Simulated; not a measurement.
System: Sb₂Se₃.

Method: relaxed lattice of one prototype by several density functionals, zero stress, symmetry kept, spin-unpolarised plane waves.

- prototype: tetradymite
- atoms in cell: 5
- periodic directions: 3

Describe the result: the volume per atom by functional. The cases: PBE-D4; PBE-D3(BJ); r2SCAN+rVV10.

PBE-D4 gives 26.217 Å³, PBE-D3(BJ) 26.253 Å³ and r2SCAN+rVV10 27.135 Å³.

```json
{"functional": "PBE-D4", "volume per atom (Å³)": "26.217", "lattice constant a (Å)": "4.023", "lattice constant c (Å)": "28.062"}
{"functional": "PBE-D3(BJ)", "volume per atom (Å³)": "26.253", "lattice constant a (Å)": "4.026", "lattice constant c (Å)": "28.060"}
{"functional": "r2SCAN+rVV10", "volume per atom (Å³)": "27.135", "lattice constant a (Å)": "4.026", "lattice constant c (Å)": "28.991"}
```

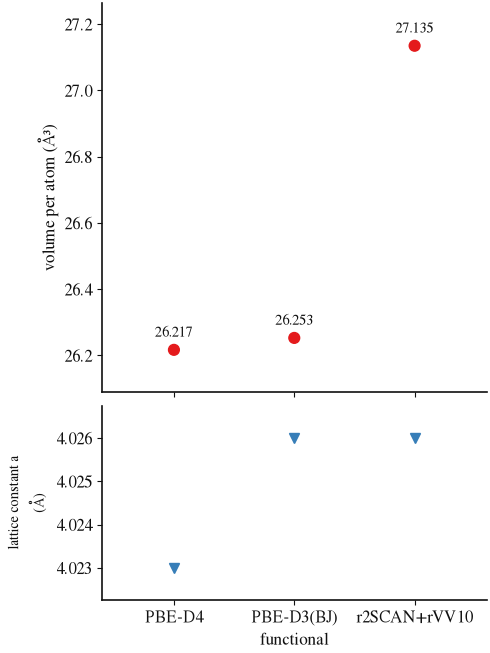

Timing: 3 timed runs behind this (inputs of 5 atoms) took 9.1 to 51 s of wall time each, on 4 threads of Intel Xeon Platinum 8488C (Sapphire Rapids). The hosts were shared, so the times are rough. The program was a development build.
